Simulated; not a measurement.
**Run report: Ge, geometry relaxation (part 2 of 2)**

Ge (P-3m1, 2 atoms in the cell); DFT PBE, scalar-relativistic, plane waves, PAW, no spin polarisation; cutoff 420 eV, 6×6×6 k-mesh, Gaussian smearing of 0.1 eV. The structure was made by a generator, so it may or may not be a known phase.

Geometry of the input (Å; fractional positions):
```
3.4235  0.0000  0.0000
-1.7117  2.9648  0.0000
0.0000  0.0000  2.9030
Ge 0.6667  0.3333  0.6665
Ge 0.3333  0.6667  0.3335
```

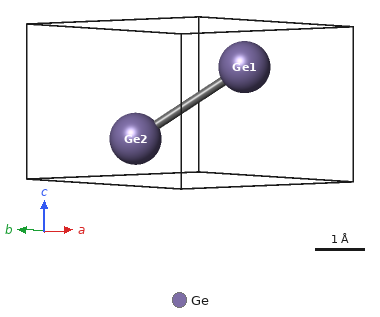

Figure 1. The geometry at step 5 of the log (ball-and-stick view of the cell of the calculation, seen at an oblique angle; atoms are numbered from 1 in the order of the input).

Log, continued
```
relax step  10: F+E_penalty+E_count = -8589.41496954 eV  Δ(F+E_penalty+E_count) = -3.535e-2 eV  max|allowed force component| = 7.158e-3 eV/Å  Δτ_max = 0.0000 Å  P = +1.728 GPa  Ω = 40.936 Å³  stress off target by 2.16e0 GPa  SCF on the basis re-selected at this cell (its energy is not comparable with the rows above)  (7 SCF iters)
basis re-selected at this cell: Δ(F+E_penalty+E_count) = -3.535e-2 eV, ΔP = +1.738 GPa vs the last step (what re-selecting the basis moved, of the pressure what is left beyond the Pulay correction that the steps carried, after the strain that the cell walked since its last selection, with what the two solves' SCF thresholds leave and, on support functions, any second-order correction that the steps lacked; it is no measure of the basis error at this ecutwfc). The dense FFT grid was sized anew with the basis: this SCF ran on 27×27×24 points, the steps before it on 24×24×20, so part of this shift can come from that change (see relax.cell in the input reference). This SCF's stress stands 2.16e0 GPa from its target on what of the cell is left free (relax.cell.stress_tol is 4.00e-1 GPa) and its largest allowed force component is 7.16e-3 eV/Å (relax.f_tol is 4.00e-2 eV/Å): not within both, so this SCF does not close the relaxation
Crystal: 2 atoms, lattice volume = 42.056 Å³
iter 1 solved again at ethr=1.09e-6 eV; its pass at ethr=3.10e-3 eV (dr2=3.06e-4 eV) is discarded
SCF iter   1: F=—  HF=-8589.420493 eV  |F-HF|=—  |Δ(HF+E_count)|=         —  Δρ=1.13e-3  dr2=3.08e-4  ethr=1.09e-6  ⟨swp⟩=2.1  Hψ=3790  notcnv=0
preconditioner: auto → none  [insulator: Δε(μ)=0.166 eV  Ē_g=23.034 eV  σ=0.100 eV  W_gap=0.54  n_scr=8 (ndim 8)  ℏωp=30.3 eV  f_vac=0.008  D(μ)=0.30/eV (n_scr^D=0)  ε∞_Penn≈2.7]
SCF iter   2: F=—  HF=-8589.420526 eV  |F-HF|=—  |Δ(HF+E_count)|=   3.28e-5  Δρ=5.60e-4  dr2=6.71e-5  ethr=1.09e-6  ⟨swp⟩=1.0  Hψ=612  notcnv=0
SCF iter   3: F=—  HF=-8589.420537 eV  |F-HF|=—  |Δ(HF+E_count)|=   1.07e-5  Δρ=3.89e-5  dr2=4.34e-7  ethr=2.40e-7  ⟨swp⟩=2.0  Hψ=731  notcnv=0
SCF iter   4: F=-8589.420537 eV  HF=-8589.420537 eV  |F-HF|=1.11e-7  |Δ(HF+E_count)|=   1.23e-7  Δρ=1.61e-5  dr2=6.26e-8  ethr=7.14e-10  ⟨swp⟩=5.0  Hψ=2758  notcnv=0
SCF 11 converged in 4 iterations: F = -8589.420537 eV  dr2 = 6.26e-8
relax step  11: F+E_penalty+E_count = -8589.42053664 eV  Δ(F+E_penalty+E_count) = -5.567e-3 eV  max|allowed force component| = 5.000e-2 eV/Å  Δτ_max = 0.0153 Å  P = +0.212 GPa  Ω = 42.056 Å³  energy of the carried Pulay correction = -2.490e-4 eV  (4 SCF iters, dr2 threshold 2.00e-7 eV, accepted)
Crystal: 2 atoms, lattice volume = 42.141 Å³
iter 1 solved again at ethr=1.72e-7 eV; its pass at ethr=3.10e-3 eV (dr2=4.81e-5 eV) is discarded
SCF iter   1: F=—  HF=-8589.420938 eV  |F-HF|=—  |Δ(HF+E_count)|=         —  Δρ=5.18e-4  dr2=4.90e-5  ethr=1.72e-7  ⟨swp⟩=2.4  Hψ=3203  notcnv=0
preconditioner: auto → none  [insulator: Δε(μ)=0.179 eV  Ē_g=23.015 eV  σ=0.100 eV  W_gap=0.57  n_scr=8 (ndim 8)  ℏωp=30.3 eV  f_vac=0.005  D(μ)=0.31/eV (n_scr^D=0)  ε∞_Penn≈2.7]
SCF iter   2: F=—  HF=-8589.420925 eV  |F-HF|=—  |Δ(HF+E_count)|=   1.37e-5  Δρ=2.53e-4  dr2=1.06e-5  ethr=1.72e-7  ⟨swp⟩=1.1  Hψ=615  notcnv=0
SCF iter   3: F=—  HF=-8589.420928 eV  |F-HF|=—  |Δ(HF+E_count)|=   3.32e-6  Δρ=3.59e-5  dr2=4.09e-7  ethr=3.79e-8  ⟨swp⟩=1.2  Hψ=633  notcnv=0
SCF iter   4: F=-8589.420928 eV  HF=-8589.420928 eV  |F-HF|=6.77e-9  |Δ(HF+E_count)|=   1.07e-7  Δρ=4.66e-6  dr2=6.46e-9  ethr=5.58e-10  ⟨swp⟩=5.1  Hψ=2743  notcnv=0
SCF 12 converged in 4 iterations: F = -8589.420928 eV  dr2 = 6.46e-9
relax step  12: F+E_penalty+E_count = -8589.42092787 eV  Δ(F+E_penalty+E_count) = -3.912e-4 eV  max|allowed force component| = 7.681e-3 eV/Å  Δτ_max = 0.0077 Å  P = -0.044 GPa  Ω = 42.141 Å³  energy of the carried Pulay correction = -2.716e-4 eV  (4 SCF iters, dr2 threshold 1.56e-7 eV, accepted)
Crystal: 2 atoms, lattice volume = 42.121 Å³
iter 1 solved again at ethr=3.16e-9 eV; its pass at ethr=3.10e-3 eV (dr2=8.86e-7 eV) is discarded
SCF iter   1: F=—  HF=-8589.420962 eV  |F-HF|=—  |Δ(HF+E_count)|=         —  Δρ=6.64e-5  dr2=8.95e-7  ethr=3.16e-9  ⟨swp⟩=2.0  Hψ=3223  notcnv=0
preconditioner: auto → none  [insulator: Δε(μ)=0.177 eV  Ē_g=23.018 eV  σ=0.100 eV  W_gap=0.57  n_scr=8 (ndim 8)  ℏωp=30.3 eV  f_vac=0.005  D(μ)=0.30/eV (n_scr^D=0)  ε∞_Penn≈2.7]
SCF iter   2: F=—  HF=-8589.420945 eV  |F-HF|=—  |Δ(HF+E_count)|=   1.75e-5  Δρ=3.18e-5  dr2=1.77e-7  ethr=3.16e-9  ⟨swp⟩=1.9  Hψ=715  notcnv=0
SCF iter   3: F=—  HF=-8589.420945 eV  |F-HF|=—  |Δ(HF+E_count)|=   4.74e-8  Δρ=6.15e-6  dr2=9.49e-9  ethr=6.31e-10  ⟨swp⟩=1.6  Hψ=696  notcnv=0
SCF iter   4: F=-8589.420945 eV  HF=-8589.420945 eV  |F-HF|=3.22e-10  |Δ(HF+E_count)|=   1.80e-9  Δρ=7.25e-7  dr2=1.64e-10  ethr=4.57e-12  ⟨swp⟩=4.3  Hψ=2175  notcnv=0
SCF 13 converged in 4 iterations: F = -8589.420945 eV  dr2 = 1.64e-10
relax step  13: F+E_penalty+E_count = -8589.42094475 eV  Δ(F+E_penalty+E_count) = -1.688e-5 eV  max|allowed force component| = 6.390e-5 eV/Å  Δτ_max = 0.0010 Å  P = -0.001 GPa  Ω = 42.121 Å³  energy of the carried Pulay correction = -2.664e-4 eV  (4 SCF iters, accepted)
iter 1 solved again at ethr=7.51e-8 eV; its pass at ethr=3.10e-3 eV (dr2=2.10e-5 eV) is discarded
SCF iter   1: F=—  HF=-8589.416991 eV  |F-HF|=—  |Δ(HF+E_count)|=         —  Δρ=9.24e-4  dr2=9.27e-6  ethr=7.51e-8  ⟨swp⟩=3.0  Hψ=4048  notcnv=0
preconditioner: auto → none  [insulator: Δε(μ)=0.174 eV  Ē_g=23.019 eV  σ=0.100 eV  W_gap=0.56  n_scr=8 (ndim 8)  ℏωp=30.3 eV  f_vac=0.005  D(μ)=0.30/eV (n_scr^D=0)  ε∞_Penn≈2.7]
SCF iter   2: F=—  HF=-8589.420144 eV  |F-HF|=—  |Δ(HF+E_count)|=   3.15e-3  Δρ=4.62e-4  dr2=2.08e-6  ethr=3.31e-8  ⟨swp⟩=2.0  Hψ=732  notcnv=0
SCF iter   3: F=—  HF=-8589.421115 eV  |F-HF|=—  |Δ(HF+E_count)|=   9.71e-4  Δρ=1.09e-4  dr2=1.58e-7  ethr=7.42e-9  ⟨swp⟩=2.0  Hψ=719  notcnv=0
SCF iter   4: F=—  HF=-8589.421170 eV  |F-HF|=—  |Δ(HF+E_count)|=   5.49e-5  Δρ=4.36e-6  dr2=3.58e-9  ethr=5.63e-10  ⟨swp⟩=3.0  Hψ=1093  notcnv=0
SCF iter   5: F=-8589.421170 eV  HF=-8589.421170 eV  |F-HF|=3.04e-10  |Δ(HF+E_count)|=   2.73e-8  Δρ=1.05e-6  dr2=4.13e-10  ethr=4.57e-12  ⟨swp⟩=4.0  Hψ=2161  notcnv=0
SCF 14 converged in 5 iterations: F = -8589.421170 eV  dr2 = 4.13e-10
relax step  14: F+E_penalty+E_count = -8589.42116967 eV  Δ(F+E_penalty+E_count) = -2.249e-4 eV  max|allowed force component| = 3.963e-5 eV/Å  Δτ_max = 0.0000 Å  P = -0.015 GPa  Ω = 42.121 Å³  stress off target by 1.63e-2 GPa  SCF on the basis re-selected at this cell (its energy is not comparable with the rows above)  (5 SCF iters)
```

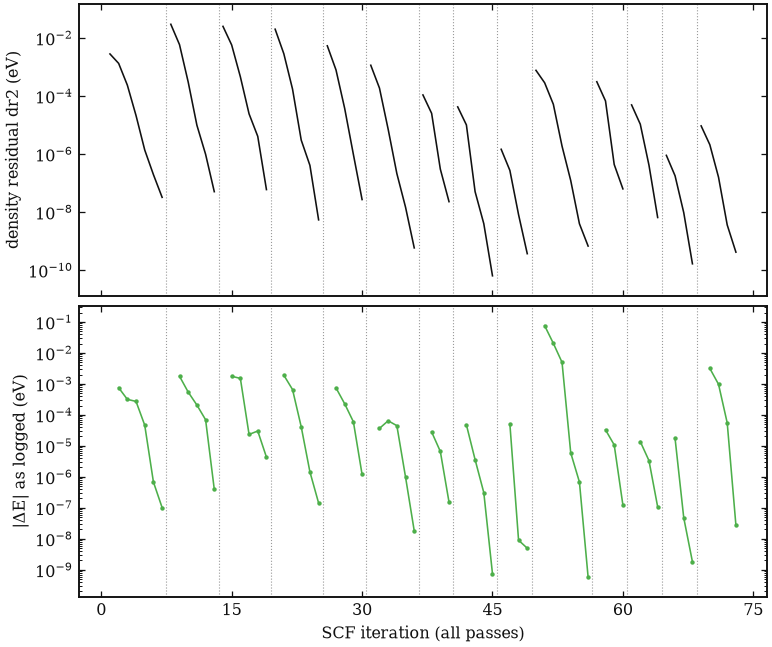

Figure 2. Convergence of the self-consistent field: density residual dr2 and size of the energy change against the SCF iteration. The dotted lines part the SCF passes of the relaxation: geometry steps, rejected trials and re-solves on a re-selected basis. The 14 passes take 4 to 7 iterations each, 73 in all.

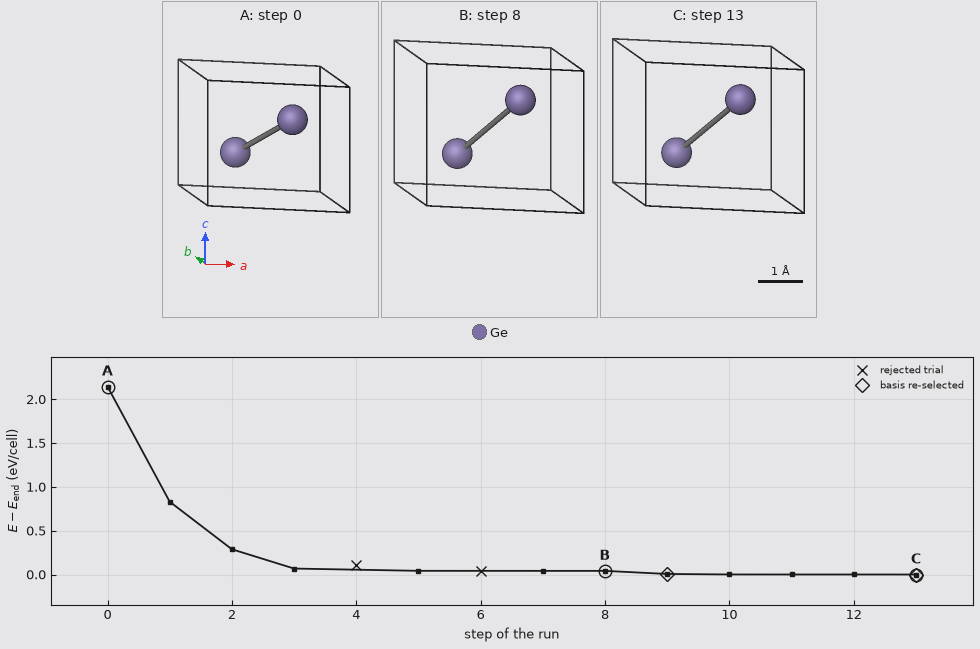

Figure 3. Frames of the relaxation (ball-and-stick view of the cell of the calculation, seen slightly off an axis) above the curves, on which the letters mark them (the first geometry is step 0 here and step 1 in the log).

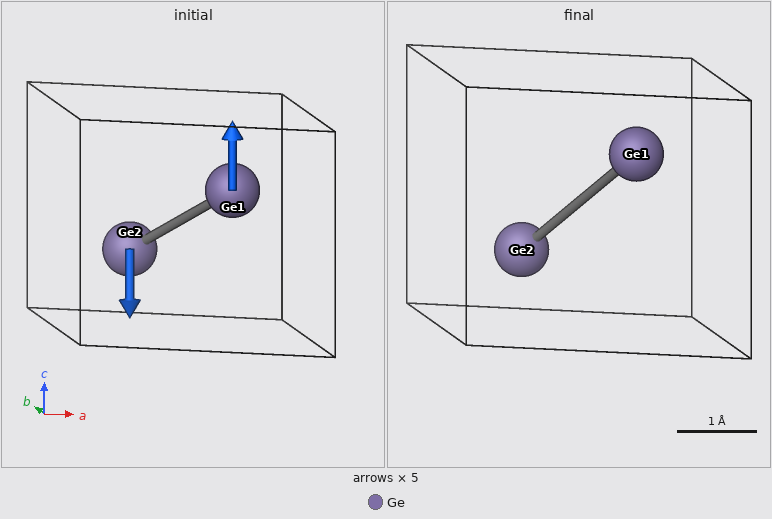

Figure 4. Before (left) and after (right) the relaxation, at one scale (ball-and-stick view of the cell of the calculation, seen slightly off an axis). The blue arrows give the displacements (without the part carried along by the change of the cell), magnified 5 times. The largest moves relative to the cell, 0.18 Å, are those of Ge1 and Ge2. The drawn cell changes as follows: a = b 3.423 → 3.826 Å (+11.8 %), c 2.903 → 3.323 Å (+14.5 %); the volume changes by +43.0 %. Among the contacts that change: Ge1–Ge2 2.200 → 2.652 Å. Among the angles that change: Ge2–Ge1–Ge2 102.1° → 92.3°, Ge2–Ge1–Ge2 76.4° → 83.1°, Ge2–Ge1–Ge2 128.9° → 132.4°. The space group stays P-3m1 (No. 164). Over 11 geometry steps the energy falls by 2.145 eV per cell of the calculation. The largest force component goes from 3 to under 0.0001 eV/Å. Pressure: 62.83 GPa at the start and −0.02 GPa at the end. The line search rejected the trial steps at points 4, 6 (counted from 0) and went back. The energy change given includes the shifts at the re-selections in mid-walk, which come without any move. A last SCF at the same geometry on a re-selected plane-wave basis shifts the energy by −0.2 meV per cell of the calculation. (Atoms are counted from 1 in the order of the input.)

```
basis re-selected at this cell: Δ(F+E_penalty+E_count) = -2.249e-4 eV, ΔP = -0.014 GPa vs the last step (what re-selecting the basis moved, of the pressure what is left beyond the Pulay correction that the steps carried, after the strain that the cell walked since its last selection, with what the two solves' SCF thresholds leave and, on support functions, any second-order correction that the steps lacked; it is no measure of the basis error at this ecutwfc). This SCF's stress stands 1.63e-2 GPa from its target on what of the cell is left free (relax.cell.stress_tol is 4.00e-1 GPa) and its largest allowed force component is 3.96e-5 eV/Å (relax.f_tol is 4.00e-2 eV/Å): within both
SCF converged after 5 iterations
Free energy (F): -8589.421170 eV
Harris-Foulkes:  -8589.421170 eV  (|F-HF|=3.04e-10)
Internal energy: -8589.419648 eV  (E = F + TS)
E sigma→0 (E₀):  -8589.420409 eV
Entropy (-TS):   -0.001521 eV (-0.761 meV/atom)
Fermi energy:    9.382035 eV
--- Per-component energies (eV) ---
  E_band       = -270.575211
  E_kinetic    = 220.258828
  E_local      = -4592.212211  (includes V_loc(G=0)·N_el)
  E_nonlocal   = 831.746572
  E_hartree    = 2006.855304
  E_xc         = -150.713971
  E_vxc        = -128.453084  (∫ρ·V_xc dr)
  E_paw        = -4034.181576  (= ΣΔE_a)
  E_vpaw       = -615.625589  (= ΣTr[D̂ρ^β])
  E_aug_tail   = 0.000608  (compensation charges beyond the density's cutoff)
  E_ewald      = -2871.173203
  E_smearing   = -0.001521  (= −TS)
  E_closure    = -0.000000  (closes the sum)
  Σ components = -8589.421170   (vs F -8589.421170, Δ=0.00e0)
--- Forces (eV/Å), atoms counted from 1 ---
  atom   1  Ge     0.00000000    -0.00000000    -0.00003963
  atom   2  Ge    -0.00000000     0.00000000     0.00003963
  max |Σ_I F_I| component: 9.25e-18 eV/Å
--- Stress (GPa, compression-positive) ---
       -0.016300      -0.000000      -0.000000
       -0.000000      -0.016300       0.000000
       -0.000000       0.000000      -0.012586
  P = ⅓ Tr σ = -0.0151 GPa (-0.151 kbar)
--- Band table (eV; the first three rows and the last of 34) ---
  k-point 0: bands = ["-15.2821", "-15.2821", "-15.2801", "-15.1888", "-15.1888", "-15.1677", "-15.1677", "-15.1544", "-15.0996", "-15.0996", "-3.2207", "7.5734", "9.0355", "9.0355", "9.6830", "12.8408", "12.8408", "14.1230"]
  k-point 1: bands = ["-15.2914", "-15.2914", "-15.2640", "-15.2139", "-15.2139", "-15.1530", "-15.1467", "-15.1467", "-15.0911", "-15.0911", "-2.8526", "5.7286", "9.3955", "9.3955", "9.8301", "13.0415", "13.0415", "16.3594"]
  k-point 2: bands = ["-15.3026", "-15.3026", "-15.2510", "-15.2510", "-15.2270", "-15.1551", "-15.1166", "-15.1166", "-15.0828", "-15.0828", "-1.7634", "2.7958", "10.4135", "10.4135", "10.7907", "13.2315", "13.2315", "14.8101"]
  k-point 33: bands = ["-15.2663", "-15.2179", "-15.2179", "-15.2065", "-15.1760", "-15.1760", "-15.1688", "-15.1658", "-15.1658", "-15.1147", "2.5328", "2.5328", "5.2242", "5.2242", "7.6112", "8.8714", "17.4115", "17.4115"]
--- Relaxed structure (12 steps of the walk, 10 accepted, 2 SCFs on fresh bases) ---
  F+E_penalty+E_count = -8589.42116967 eV   max|allowed force component| = 3.963e-5 eV/Å   (the final SCF, on the basis selected at the relaxed cell)
  cell:  # Å, volume = 42.1215 Å³
    - [3.825939973848979, 3.2261210994068763e-9, 1.6606642733475995e-17]
    - [-1.912969989718392, 3.313361209094526, -4.449736460918893e-18]
    - [1.408188867628757e-17, 3.773230758939612e-18, 3.322743957025498]
  atoms:
    - { symbol: Ge, position: [0.6666666666666667, 0.3333333333333334, 0.7208680984418517] }
    - { symbol: Ge, position: [0.3333333333333334, 0.6666666666666669, 0.279131901558148] }
```

Trajectory as extended XYZ (Å, eV, eV/Å), 14 frames, from step=1 to step=14
```
2
Lattice="3.4235 0.0000 0.0000 -1.7117 2.9648 0.0000 0.0000 0.0000 2.9030" Properties=species:S:1:pos:R:3:forces:R:3 step=1 energy=-8587.27613 pressure_GPa=62.83
Ge    1.7117    0.9883    1.9349    0.0000   0.0000   3.0281
Ge    0.0000    1.9765    0.9681    0.0000   0.0000  -3.0281
2
Lattice="3.5840 0.0000 0.0000 -1.7920 3.1038 0.0000 0.0000 0.0000 3.0444" Properties=species:S:1:pos:R:3:forces:R:3 step=2 energy=-8588.59011 pressure_GPa=29.15
Ge    1.7920    1.0346    2.0534    0.0000   0.0000   1.5465
Ge    0.0000    2.0692    0.9911    0.0000   0.0000  -1.5465
2
Lattice="3.6701 0.0000 0.0000 -1.8351 3.1784 0.0000 0.0000 0.0000 3.1858" Properties=species:S:1:pos:R:3:forces:R:3 step=3 energy=-8589.13295 pressure_GPa=13.04
Ge    1.8351    1.0595    2.1933    0.0000   0.0000   0.9579
Ge    0.0000    2.1189    0.9926    0.0000   0.0000  -0.9579
2
Lattice="3.7256 0.0000 0.0000 -1.8628 3.2265 0.0000 0.0000 0.0000 3.3285" Properties=species:S:1:pos:R:3:forces:R:3 step=4 energy=-8589.35318 pressure_GPa=2.05
Ge    1.8628    1.0755    2.3723    0.0000   0.0000   0.2816
Ge    0.0000    2.1510    0.9563    0.0000   0.0000  -0.2816
2
Lattice="3.8741 0.0000 0.0000 -1.9371 3.3551 0.0000 0.0000 0.0000 3.1834" Properties=species:S:1:pos:R:3:forces:R:3 step=5 energy=-8589.31648 pressure_GPa=0.08 accepted=F
Ge    1.9371    1.1184    2.3365    0.0000   0.0000  -0.2248
Ge    0.0000    2.2367    0.8469    0.0000   0.0000   0.2248
2
Lattice="3.7866 0.0000 0.0000 -1.8933 3.2793 0.0000 0.0000 0.0000 3.3005" Properties=species:S:1:pos:R:3:forces:R:3 step=6 energy=-8589.37914 pressure_GPa=-0.26
Ge    1.8933    1.0931    2.3945    0.0000   0.0000  -0.0401
Ge    0.0000    2.1862    0.9059    0.0000   0.0000   0.0401
2
Lattice="3.7985 0.0000 0.0000 -1.8992 3.2896 0.0000 0.0000 0.0000 3.2900" Properties=species:S:1:pos:R:3:forces:R:3 step=7 energy=-8589.37889 pressure_GPa=-0.19 accepted=F
Ge    1.8992    1.0965    2.3730    0.0000   0.0000   0.0489
Ge    0.0000    2.1930    0.9170    0.0000   0.0000  -0.0489
2
Lattice="3.7885 0.0000 0.0000 -1.8942 3.2809 0.0000 0.0000 0.0000 3.2953" Properties=species:S:1:pos:R:3:forces:R:3 step=8 energy=-8589.37958 pressure_GPa=-0.10
Ge    1.8942    1.0936    2.3860    0.0000   0.0000  -0.0067
Ge    0.0000    2.1873    0.9093    0.0000   0.0000   0.0067
2
Lattice="3.7891 0.0000 0.0000 -1.8946 3.2815 0.0000 0.0000 0.0000 3.2923" Properties=species:S:1:pos:R:3:forces:R:3 step=9 energy=-8589.37962 pressure_GPa=-0.01
Ge    1.8946    1.0938    2.3830    0.0000   0.0000  -0.0001
Ge    0.0000    2.1877    0.9092    0.0000   0.0000   0.0001
2
Lattice="3.7891 0.0000 0.0000 -1.8946 3.2815 0.0000 0.0000 0.0000 3.2923" Properties=species:S:1:pos:R:3:forces:R:3 step=10 energy=-8589.41497 pressure_GPa=1.73
Ge    1.8946    1.0938    2.3830    0.0000   0.0000  -0.0072
Ge    0.0000    2.1877    0.9092    0.0000   0.0000   0.0072
2
Lattice="3.8237 0.0000 0.0000 -1.9118 3.3114 0.0000 0.0000 0.0000 3.3215" Properties=species:S:1:pos:R:3:forces:R:3 step=11 energy=-8589.42054 pressure_GPa=0.21
Ge    1.9118    1.1038    2.3866    0.0000   0.0000   0.0500
Ge    0.0000    2.2076    0.9348    0.0000   0.0000  -0.0500
2
Lattice="3.8267 0.0000 0.0000 -1.9134 3.3141 0.0000 0.0000 0.0000 3.3229" Properties=species:S:1:pos:R:3:forces:R:3 step=12 energy=-8589.42093 pressure_GPa=-0.04
Ge    1.9134    1.1047    2.3965    0.0000   0.0000  -0.0077
Ge    0.0000    2.2094    0.9264    0.0000   0.0000   0.0077
2
Lattice="3.8259 0.0000 0.0000 -1.9130 3.3134 0.0000 0.0000 0.0000 3.3227" Properties=species:S:1:pos:R:3:forces:R:3 step=13 energy=-8589.42094 pressure_GPa=-0.00
Ge    1.9130    1.1045    2.3953    0.0000   0.0000  -0.0001
Ge    0.0000    2.2089    0.9275    0.0000   0.0000   0.0001
2
Lattice="3.8259 0.0000 0.0000 -1.9130 3.3134 0.0000 0.0000 0.0000 3.3227" Properties=species:S:1:pos:R:3:forces:R:3 step=14 energy=-8589.42117 pressure_GPa=-0.02
Ge    1.9130    1.1045    2.3953    0.0000   0.0000   0.0000
Ge    0.0000    2.2089    0.9275    0.0000   0.0000   0.0000
```

Results in brief

- outcome: converged
- space group (tolerance 0.01 Å): P-3m1 (164)
- electrons treated: 28
- free energy: −8589.4212 eV
- Fermi energy: 9.382 eV
- gap on the k-point mesh: none (metallic)
- pressure: −0.02 GPa
- final volume: 42.12 Å³
- largest force (length of the vector) at the end: under 0.001 eV/Å
- final cell: a = 3.826 Å, b = 3.826 Å, c = 3.323 Å, α = 90.00°, β = 90.00°, γ = 120.00°
- hardware: 1 thread of Intel Xeon @ 2.70GHz, 189 GiB of memory available, shared host
- wall time: 20 s
- peak memory: 0.35 GiB
